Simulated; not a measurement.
Run report: Si16C, molecular dynamics (part 3 of 3)

Continued. System: Si16C (defect cell, 17 atoms in the cell). Method: DFT PBE, scalar-relativistic, plane waves, PAW, PAW set soft_1, spin-polarised; cutoff 420 eV, 2×2×2 k-mesh, Fermi–Dirac smearing of 0.02 eV, collinear spins. It belongs to a series of runs on one base structure; here: dynamics from the last frame of the run before.

Geometry of the input (Å; fractional positions):
```
0.0000  5.4300  5.4300
5.4300  0.0000  5.4300
5.4300  5.4300  0.0000
Si 0.0236  -0.0039  -0.0497
Si 0.1139  0.1359  0.0974
Si -0.0180  -0.0148  0.4661
Si 0.1362  0.0840  0.5952
Si 0.0282  0.5221  -0.0570
Si 0.1395  0.6170  0.1091
Si 0.0295  0.4573  0.4811
Si 0.1434  0.6183  0.5744
Si 0.4774  -0.0382  0.0681
Si 0.6581  0.1089  0.1030
Si 0.5313  -0.0071  0.4725
Si 0.5516  0.1853  0.6999
Si 0.5114  0.4736  -0.0037
Si 0.6415  0.6101  0.1013
Si 0.5309  0.5229  0.4693
Si 0.6635  0.6266  0.6171
C  0.7067  1.0095  0.5462
```

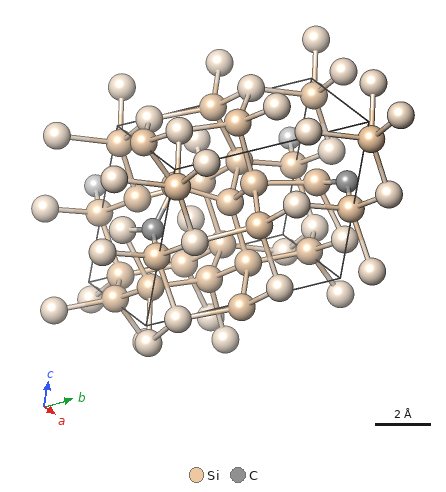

*The geometry at step 76 of the log (ball-and-stick view of the cell of the calculation, seen slightly off an axis; neighbours outside the cell are drawn fainter).*

### Trajectory as extended XYZ, continued
```
17
Lattice="0.0000 5.4300 5.4300 5.4300 0.0000 5.4300 5.4300 5.4300 0.0000" Properties=species:S:1:pos:R:3:forces:R:3 step=33 time_fs=33.0 energy=-10417.73310 temperature=1011.2
Si   -0.4349   -0.1146    0.1794    0.7943  -1.1525   0.7185
Si    1.0604    1.1249    1.5725   -0.1327   0.0060  -1.4631
Si    2.2879    2.2276   -0.2120    0.1153   0.7307   0.7265
Si    3.6139    3.7304    1.4301    0.3547   0.0604  -1.1275
Si    2.6395    0.0002    2.7994   -1.3013   0.1581   2.0406
Si    3.9597    1.3378    4.2211   -0.4561  -0.0476  -0.6735
Si    5.1978    2.6246    2.7802    0.7171   0.8154  -0.2552
Si    6.5606    4.0430    4.1739    0.7679  -0.7553  -0.9726
Si    0.2179    3.0296    2.4711   -0.5650   0.1921   0.1111
Si    1.1619    4.2810    4.1204    0.3096   0.0530   0.5123
Si    2.4592    5.4459    2.5443    0.0174   1.2203   1.6621
Si    4.8626    6.7380    3.8613   -0.4990  -0.3275   0.5106
Si    2.6602    2.8584    5.3682   -0.7382   0.5221  -0.0898
Si    3.8300    4.1406    6.9161    1.5165  -0.6897  -1.2284
Si    5.5367    5.3119    5.7182   -0.9750   0.5228  -0.4184
Si    6.7195    6.9888    6.7184   -0.2965  -0.1870   0.5408
C     8.5015    6.8522    9.2334    0.3711  -1.1216  -0.5940
17
Lattice="0.0000 5.4300 5.4300 5.4300 0.0000 5.4300 5.4300 5.4300 0.0000" Properties=species:S:1:pos:R:3:forces:R:3 step=44 time_fs=44.0 energy=-10417.12048 temperature=715.5
Si   -0.3880   -0.1369    0.2607   -0.7606  -1.4979  -0.8114
Si    0.9913    1.1004    1.5260    0.3006   0.7741   0.0181
Si    2.2409    2.1616   -0.1492    1.1001   1.0629  -1.0996
Si    3.6057    3.6106    1.4469    0.0901   1.0785  -0.7801
Si    2.5420   -0.0162    2.7953    0.4919   1.1194   1.3622
Si    3.9677    1.3786    4.2409   -0.5205  -0.8720  -0.3286
Si    5.2477    2.5909    2.7768    0.7289   1.2529   0.0443
Si    6.6550    4.1591    4.1773    0.4420  -3.5111  -1.4121
Si    0.2272    3.0571    2.5727   -0.9241  -0.6521  -1.2626
Si    1.1901    4.3109    4.0818    0.1160   0.4952   1.9343
Si    2.3867    5.5156    2.5635    1.0412  -0.0241   0.1697
Si    4.9133    6.7154    3.8388   -1.2461  -0.3318   0.5322
Si    2.6138    2.8910    5.3731    0.5635   0.9452  -0.3184
Si    3.9034    4.2093    6.9099    0.2060  -1.3011  -0.7332
Si    5.5074    5.2318    5.6271   -0.6513   2.5745   0.8878
Si    6.7208    7.0227    6.6510   -1.2911  -1.2085   0.5810
C     8.5199    6.7728    9.1634    0.3137   0.0959   1.2163
17
Lattice="0.0000 5.4300 5.4300 5.4300 0.0000 5.4300 5.4300 5.4300 0.0000" Properties=species:S:1:pos:R:3:forces:R:3 step=55 time_fs=55.0 energy=-10416.93857 temperature=627.8
Si   -0.3702   -0.2193    0.3111   -1.5837  -1.1114  -1.5419
Si    0.9342    1.1062    1.4789    0.6330   0.9703   1.0648
Si    2.2376    2.1385   -0.1270    1.5507   0.9829  -1.5479
Si    3.6024    3.5329    1.4321    0.1020   1.3661  -0.2080
Si    2.4657    0.0135    2.8422    2.3002   1.6144  -0.7494
Si    3.9552    1.3867    4.2462   -0.2509  -0.7145  -0.0842
Si    5.3248    2.6063    2.7752   -0.1171   0.8469   0.3190
Si    6.7610    4.1384    4.1331   -1.2534  -3.6794   0.6643
Si    0.2012    3.0607    2.6282   -0.4740  -0.6864  -0.9839
Si    1.2219    4.3587    4.1156   -0.3701   0.2613   1.2805
Si    2.3532    5.5856    2.5912    1.0564  -0.7090  -0.7354
Si    4.9169    6.6799    3.8370   -0.6370  -0.1094   0.1742
Si    2.5879    2.9581    5.3670    1.1059   0.0663   0.0215
Si    3.9834    4.2272    6.8759   -1.5879  -0.8621   0.4739
Si    5.4564    5.2481    5.5630    0.7907   1.8052  -0.1335
Si    6.6741    7.0114    6.6062   -0.7277  -0.8643   0.2542
C     8.5644    6.6999    9.2023   -0.5369   0.8233   1.7319
17
Lattice="0.0000 5.4300 5.4300 5.4300 0.0000 5.4300 5.4300 5.4300 0.0000" Properties=species:S:1:pos:R:3:forces:R:3 step=65 time_fs=65.0 energy=-10417.48764 temperature=892.3
Si   -0.4062   -0.3311    0.3054   -0.9117   0.4863  -1.0076
Si    0.9031    1.1439    1.4688    0.3852   0.2527   0.4281
Si    2.2867    2.1521   -0.1569    0.6551   0.6806   0.1470
Si    3.6032    3.5105    1.4108    0.1401   1.2509   0.4517
Si    2.4701    0.0924    2.8664    1.5735   0.3081  -0.7702
Si    3.9351    1.3691    4.2475    0.2112  -0.1437   0.0063
Si    5.3911    2.6498    2.7839   -1.1457  -0.1292   0.1687
Si    6.8201    3.9956    4.1078   -1.1210  -0.8261   0.7389
Si    0.1605    3.0409    2.6441    0.1954  -0.0820  -0.0992
Si    1.2385    4.4115    4.1908   -0.6310  -0.1792  -0.3632
Si    2.3614    5.6268    2.5960    1.0638  -0.3911   0.1782
Si    4.8953    6.6449    3.8399   -0.4867   0.5922  -0.7318
Si    2.6020    3.0216    5.3621    0.8624  -1.1492   0.4635
Si    4.0055    4.2134    6.8577   -1.6497   0.0476   0.5779
Si    5.4339    5.3244    5.5055    1.2230  -0.6598   0.0439
Si    6.6063    6.9717    6.5760    0.5183   0.3082   0.2353
C     8.5628    6.6899    9.3658   -0.8822  -0.3663  -0.4677
17
Lattice="0.0000 5.4300 5.4300 5.4300 0.0000 5.4300 5.4300 5.4300 0.0000" Properties=species:S:1:pos:R:3:forces:R:3 step=76 time_fs=76.0 energy=-10416.77463 temperature=548.6
Si   -0.4801   -0.4329    0.2595    0.1070   2.1675  -0.4953
Si    0.8846    1.1934    1.4735    0.2715  -0.6963  -0.3322
Si    2.3622    2.1970   -0.1739   -0.4207   0.3146   2.7267
Si    3.6089    3.5337    1.4062   -0.0271   0.7863   1.1251
Si    2.5330    0.1878    2.8626   -0.1183  -1.5365  -0.6429
Si    3.9225    1.3449    4.2504    0.8311   0.4792   0.3367
Si    5.4176    2.6907    2.7970   -2.0238  -1.2517  -0.5851
Si    6.8428    3.8135    4.1061   -0.4193   3.1168  -0.0971
Si    0.1218    3.0170    2.6570    0.3214   0.7038   0.3594
Si    1.2344    4.4615    4.2602   -0.1794  -0.7698  -1.3716
Si    2.4095    5.6552    2.6063    0.2795  -0.5546   0.2930
Si    4.8481    6.6297    3.8144   -0.9169   0.8951  -1.2223
Si    2.6486    3.0475    5.3730   -0.0853  -1.6255   0.2748
Si    3.9694    4.2012    6.8596   -0.4409   0.9610   0.3966
Si    5.4539    5.3799    5.4466    0.6760  -2.7963   0.6579
Si    6.5529    6.9411    6.5546    1.5369   1.2855   0.7661
C     8.5074    6.6338    9.4897    0.6084  -1.4792  -2.1897
17
Lattice="0.0000 5.4300 5.4300 5.4300 0.0000 5.4300 5.4300 5.4300 0.0000" Properties=species:S:1:pos:R:3:forces:R:3 step=87 time_fs=87.0 energy=-10416.84500 temperature=582.5
Si   -0.5508   -0.4493    0.1920    0.8110   2.4926  -0.2161
Si    0.8777    1.2171    1.4675    0.2047  -0.8622  -0.2672
Si    2.4290    2.2439   -0.0995    0.1963  -1.7846   0.5489
Si    3.6133    3.5908    1.4461   -0.2153   0.6047   1.1544
Si    2.5939    0.2255    2.8321   -1.0506  -1.7224  -0.4971
Si    3.9419    1.3382    4.2656    0.7229   0.4540   0.1751
Si    5.3658    2.6840    2.7897   -1.3452  -1.1851  -0.4058
Si    6.8462    3.7474    4.1018   -0.1857   3.4271  -0.4621
Si    0.0961    3.0213    2.6817    0.2964   1.1712  -0.0042
Si    1.2234    4.4795    4.2765    0.4379  -1.3168  -1.2559
Si    2.4661    5.6571    2.6198   -1.1725  -1.4403  -1.6230
Si    4.7717    6.6458    3.7450    0.5737  -0.2717  -0.0179
Si    2.6919    3.0098    5.3950   -0.9617  -0.9823   0.0083
Si    3.9141    4.2252    6.8779    0.5990   0.8518   0.1563
Si    5.5030    5.3325    5.4100    0.3023  -1.5400   0.1635
Si    6.5588    6.9573    6.5621    1.2915   0.5359   0.5728
C     8.4795    6.4823    9.4657   -0.5048   1.5680   1.9699
17
Lattice="0.0000 5.4300 5.4300 5.4300 0.0000 5.4300 5.4300 5.4300 0.0000" Properties=species:S:1:pos:R:3:forces:R:3 step=98 time_fs=98.0 energy=-10417.55098 temperature=922.9
Si   -0.5881   -0.3680    0.1178    1.3795   1.1340   0.6183
Si    0.8782    1.2068    1.4513   -0.1149  -0.4211   0.1116
Si    2.4968    2.2307    0.0017   -0.9604  -0.2839  -0.6012
Si    3.6100    3.6739    1.5301   -0.0763   0.6190   0.0750
Si    2.6132    0.1959    2.7847   -1.3542  -0.6681   0.5667
Si    3.9876    1.3498    4.2852   -0.4168   0.2404  -0.7199
Si    5.2630    2.6313    2.7677    0.6432  -0.1770   0.3377
Si    6.8429    3.8132    4.0803    0.2694   0.7940  -0.3940
Si    0.0820    3.0701    2.7062    0.0819   0.5236  -0.4724
Si    1.2295    4.4458    4.2422    0.7234  -1.0745  -0.5635
Si    2.4829    5.6096    2.5827   -0.7049  -0.1445   0.1563
Si    4.7114    6.6523    3.6728    0.2842  -1.0250   0.8683
Si    2.6988    2.9332    5.4192   -0.8156   0.2543   0.1210
Si    3.8826    4.2809    6.8994    1.2623  -0.2439  -0.8952
Si    5.5636    5.2243    5.3829   -0.3169   0.8136   0.3428
Si    6.6159    6.9939    6.5923    0.1437  -0.8057   0.0398
C     8.4140    6.4408    9.5755   -0.0275   0.4648   0.4085
17
Lattice="0.0000 5.4300 5.4300 5.4300 0.0000 5.4300 5.4300 5.4300 0.0000" Properties=species:S:1:pos:R:3:forces:R:3 step=109 time_fs=109.0 energy=-10416.90876 temperature=613.4
Si   -0.5684   -0.2420    0.0696    1.7689  -0.8566   1.4419
Si    0.8743    1.1798    1.4395   -0.2980   0.2315   0.4364
Si    2.5274    2.2083    0.0856   -1.4285   1.6104  -0.1872
Si    3.6048    3.7800    1.6160    0.4791  -0.0470  -1.3200
Si    2.5785    0.1386    2.7583   -0.9223   0.4218   0.9333
Si    4.0153    1.3727    4.2766   -1.7037   0.2632  -1.1451
Si    5.1845    2.5713    2.7560    2.0290   0.9152   0.1556
Si    6.8503    3.9131    4.0409    0.4923  -1.6365  -0.5133
Si    0.0702    3.1370    2.7116   -0.4262  -1.0450  -0.7670
Si    1.2640    4.3700    4.1862    0.5228  -0.1811   0.5387
Si    2.4684    5.5542    2.5486   -0.3234   1.1054   1.8846
Si    4.6621    6.6204    3.6342   -0.2954  -0.6808   1.0126
Si    2.6746    2.8663    5.4467    0.0783   1.2237  -0.1192
Si    3.9009    4.3280    6.8854    1.1390  -0.9350  -1.4480
Si    5.6104    5.1468    5.3720   -0.9806   2.2428   0.9715
Si    6.6785    6.9993    6.6266   -1.1185  -1.4994   0.0817
C     8.3542    6.4410    9.7217    0.9871  -1.1326  -1.9564
17
Lattice="0.0000 5.4300 5.4300 5.4300 0.0000 5.4300 5.4300 5.4300 0.0000" Properties=species:S:1:pos:R:3:forces:R:3 step=120 time_fs=120.0 energy=-10417.01582 temperature=664.9
Si   -0.4794   -0.1461    0.0756    1.0050  -1.4214   0.7677
Si    0.8601    1.1621    1.4460    0.0317   0.8365   0.7906
Si    2.5030    2.2396    0.1520   -0.7648   0.5840  -1.6097
Si    3.6207    3.8837    1.6501    1.2484  -0.7805  -1.8688
Si    2.5097    0.0963    2.7650    0.5486   0.8215  -0.1464
Si    3.9766    1.4031    4.2247   -1.7390  -0.5147  -0.4849
Si    5.1852    2.5482    2.7497    1.9328   1.5741  -0.2954
Si    6.8736    3.9504    3.9856   -0.4124  -2.5489   0.6456
Si    0.0424    3.1632    2.6872   -0.4609  -1.9341  -0.4561
Si    1.3182    4.2847    4.1505   -0.2832   0.2506   1.0946
Si    2.4392    5.5409    2.5871   -0.2963   1.1435   1.8021
Si    4.6072    6.5613    3.6356    0.8885   0.0647   0.5297
Si    2.6518    2.8462    5.4701    0.5353   1.0479  -0.1748
Si    3.9614    4.3406    6.8167   -0.3058  -0.5126  -0.5737
Si    5.6220    5.1563    5.3958   -0.2862   1.9752   0.1431
Si    6.6982    6.9464    6.6630   -1.4064  -1.0186  -0.1403
C     8.3683    6.3635    9.7193   -0.2354   0.4330  -0.0232
```

### Summary

| quantity | value |
| --- | --- |
| outcome | finished |
| mean temperature over the second half | 700 K |
| trajectory | 120 steps, 120 fs |
| ensemble | nve |
| temperature in the input | 1260.0 K |
| time step | 1 fs |
| electrons treated | 68 |
| potential energy (free energy of the electrons) (last step) | −10417.0158 eV |
| Fermi energy (last step) | 6.773 eV |
| net moment of the cell (last step) | 0.00 μB |
| integrated absolute moment (last step) | 0.00 μB |
| largest force (length of the vector) (last step) | 2.662 eV/Å |
| wall time | 31 min |
| peak memory | 0.73 GiB |

### Notes

The electronic state found may not be the lowest one. Warnings of the run: a screening estimate came out negative during mixing; starting moments were lost or changed. The k-point mesh may be coarse for a cell of this size, so the results may not be converged. So short a trajectory is not equilibrated.

Hardware used: one thread of Arm Neoverse V2. The host was shared, and the program was a development build.
